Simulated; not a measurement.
**ThB4: density, localisation and related maps**

Input

```
crystal:
  lattice:
    - [7.256, 0.0, 0.0]
    - [0.0, 7.256, 0.0]
    - [0.0, 0.0, 4.113]
  atoms:
    - { symbol: Th, position: [0.3142059906, 0.8142059906, 0.0] }
    - { symbol: Th, position: [0.1857940094, 0.3142059906, 0.0] }
    - { symbol: Th, position: [0.6857940094, 0.1857940094, 0.0] }
    - { symbol: Th, position: [0.8142059906, 0.6857940094, 0.0] }
    - { symbol: B, position: [0.0, 0.0, 0.2008766366] }
    - { symbol: B, position: [0.5, 0.5, 0.7991233634] }
    - { symbol: B, position: [0.0, 0.0, 0.7991233634] }
    - { symbol: B, position: [0.5, 0.5, 0.2008766366] }
    - { symbol: B, position: [0.1748972065, 0.0391807304, 0.5] }
    - { symbol: B, position: [0.9608192696, 0.1748972065, 0.5] }
    - { symbol: B, position: [0.8251027935, 0.9608192696, 0.5] }
    - { symbol: B, position: [0.0391807304, 0.8251027935, 0.5] }
    - { symbol: B, position: [0.6748972065, 0.4608192696, 0.5] }
    - { symbol: B, position: [0.4608192696, 0.3251027935, 0.5] }
    - { symbol: B, position: [0.3251027935, 0.5391807304, 0.5] }
    - { symbol: B, position: [0.5391807304, 0.6748972065, 0.5] }
    - { symbol: B, position: [0.0898137506, 0.5898137506, 0.5] }
    - { symbol: B, position: [0.4101862494, 0.0898137506, 0.5] }
    - { symbol: B, position: [0.9101862494, 0.4101862494, 0.5] }
    - { symbol: B, position: [0.5898137506, 0.9101862494, 0.5] }
kpoints:
  mp_grid: { grid: [5, 5, 8] }
scf:
  occupations: { method: fermi_dirac, width: 0.05 }
hamiltonian:
  xc: r2scan
  pseudopotentials: { kind: paw }
output:
  forces: true
  stress: true
  populations: true
  efg: { quadrupole_moments_barn: { B: 0.04059 }, contact_densities: true }
  write_density: true
  write_potential: true
  elf: true
  volumetric_format: npy
```

Launched as:

```sh
dft run input.yaml --threads 1 --pin off --max-ram 3072MiB --backend cpu --events-out ev --progress --plain --runs-dir out
```

Below, planes, directions and counts refer to the conventional cell (a = 7.26 Å, b = 7.26 Å, c = 4.11 Å, α = 90.00°, β = 90.00°, γ = 90.00°).

Space group P4/mbm.

Theory: DFT, r2SCAN, plane-wave PAW, default files, scalar-relativistic.

In a PAW calculation such maps are meaningful between the atoms, not at the nuclei.

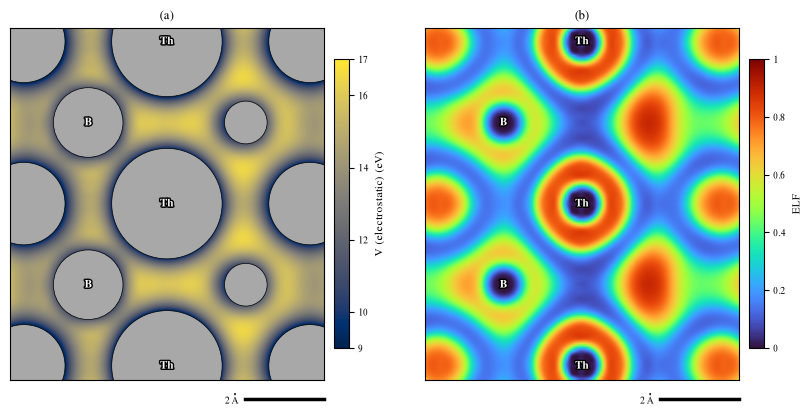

Figure 1. (a) electrostatic potential energy of an electron; (b) electron localisation function on the (100) plane of the conventional cell. Grey discs cover the atomic cores in the potential map.

Q: Read the bonding off the picture.

A: The section cuts through Th and B sites.
Atoms just off the plane (Th, 0.9 Å away and B, 0.7 Å away) can leave unmarked features too.
Th–B (2.87 Å): the ELF peaks at about 0.55 in the valence shell of B, 0.8 Å from its nucleus, and drops to about 0.15 between the two atoms: no localised pair shows between them.
The features right at Th lie inside the PAW spheres, where the map follows smoothed inner orbitals and isn't to be read closely.
Outside the cores the potential energy rises away from the atoms and is highest about 1.4 Å from the nearest atoms; its zero is arbitrary.

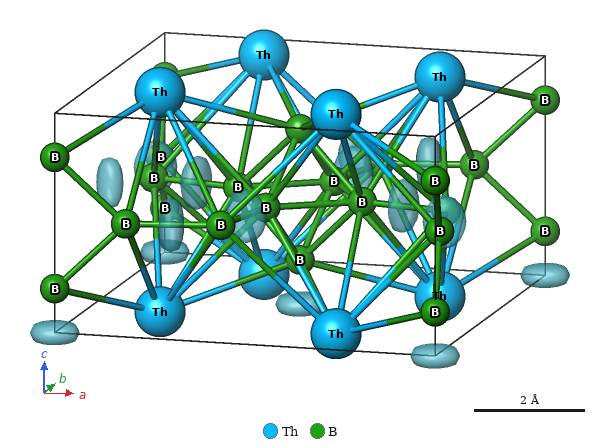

Figure 2. Isosurface of the ELF at 0.85 (cyan), seen slightly off an axis. Only the valence region is drawn (cores and ρ < 0.01 e/Å³ removed). Sticks mark near contacts.

Q: Identify the bonds, lone pairs and shells in this picture.

A: At this value the surface marks out twelve regions between bonded B–B atoms, counted in one cell of 20 atoms. Regions shared between cells count once. Along the contacts the grid gives the following. B–B (1.65 Å): the ELF peaks at about 0.90 between the atoms. Th–B (2.77 Å): the ELF peaks at about 0.55 in the valence shell of B, 0.8 Å from its nucleus, and drops to about 0.15 between the two atoms: no shared electron pair shows on this line.

Q: Does the calculation give a band gap?

A: It has no gap at the Fermi level in this calculation.

Run time: the run behind this (20 atoms in its input) took 1.8 min (wall time) on one thread of Arm Neoverse V1. The host was shared, and the program was a development build.
